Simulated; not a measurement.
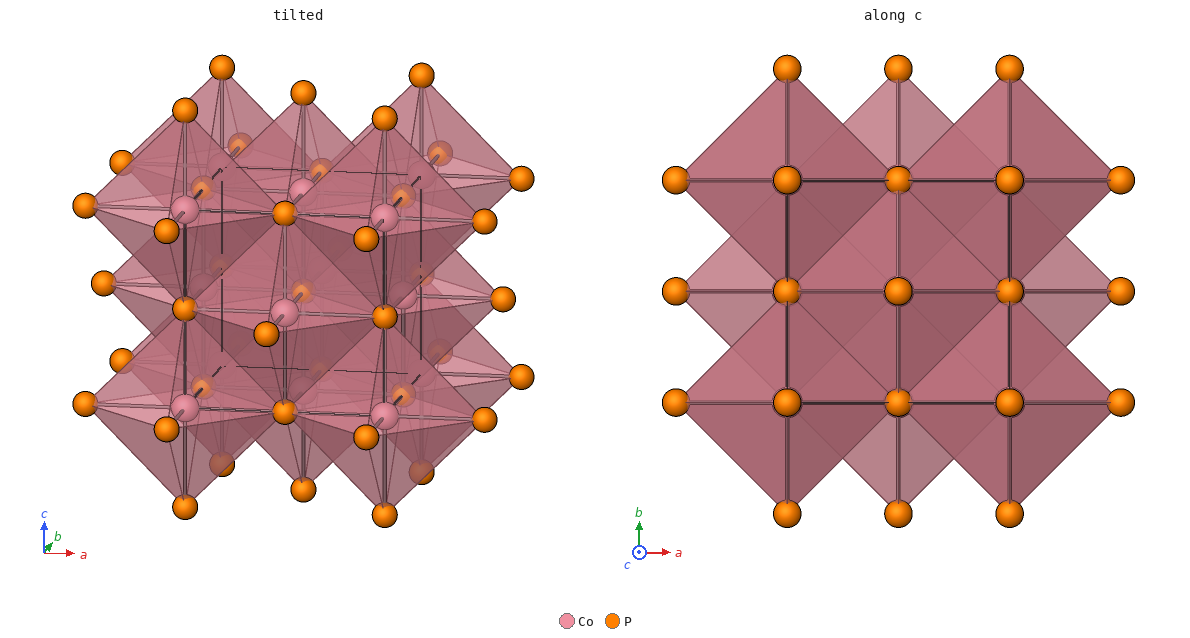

A polyhedral rendering, viewed slightly off an axis and along the c axis. The wireframe shows the conventional unit cell. Some atoms of the next cells are drawn as well. Cell: a = 5.02 Å, b = 5.02 Å, c = 5.02 Å, α = 90.00°, β = 90.00°, γ = 90.00°.

About the cell: it is a generated cell, made by putting these elements into a known structure type (the compound may or may not exist in this form), and it is unrelaxed. It went into a calculation with the program.

### What structure is drawn here?

The structure is one of CoP. It is face-centred cubic, space group Fm-3m (No. 225). Among the common structure types it is rock salt (NaCl type). One cell contains 4 Co, 4 P, 8 atoms in all. The polyhedra are CoP6 octahedra; they share corners and edges. Around each Co lie six P in an octahedral arrangement at about 2.5 Å. The neighbours of P are six Co in an octahedral arrangement at about 2.5 Å.

Method: DFT, PAW plane waves, r2SCAN+U; 500 eV cutoff, k-points about 0.35 Å⁻¹ apart, Fermi-Dirac smearing of 0.1 eV, U_eff = 2.43 eV on Co d, collinear spins.

### Which atoms carry magnetic moments in this run, and how do they order?

The state reached is ferromagnetic. Sizes: Co 2.3 μB; net moment 4.1 μB in the run's cell of 4 atoms.

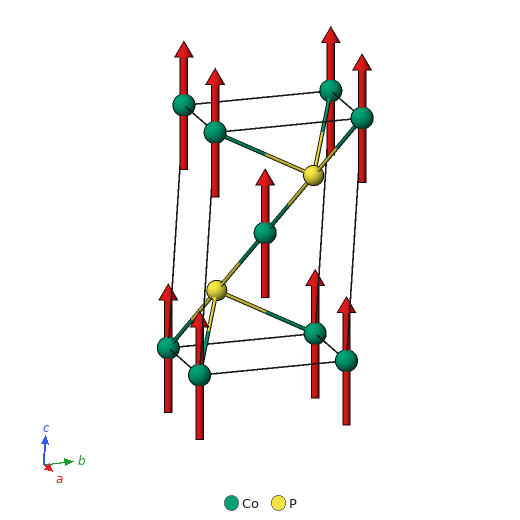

Site moments above 0.25 μB as arrows, small induced ones on non-metal atoms left out (red along the largest or up, blue against, purple across). The run's cell of 4 atoms is drawn in a reduced setting, so axes and origin can differ from the first picture.

### What does the calculation say: metal or gapped?

No gap: in this calculation bands cross the Fermi level.

### State the Bader charges by element.

Co +0.73 e; P -0.73 e.

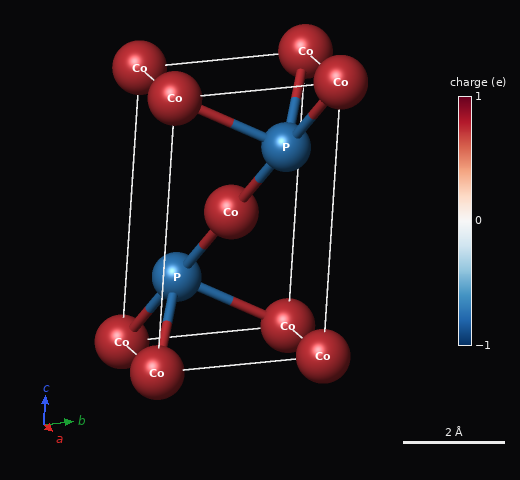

The atoms coloured by those charges. The run's cell of 4 atoms is drawn in a reduced setting, so axes and origin can differ from the first picture.

### Is this the optimised geometry for these settings?

No. All forces vanish to within 0.01 eV/Å. The pressure is -6.6 GPa, so the cell would contract.

Cost: the run behind this (4 atoms in its input) took 85 s of wall time on one thread (processor not recorded). The command was `dft run input.yaml --threads 1 --pin off --max-ram 2560MiB --backend cpu --events-out ev --progress --plain --runs-dir out`. The program was a development build.
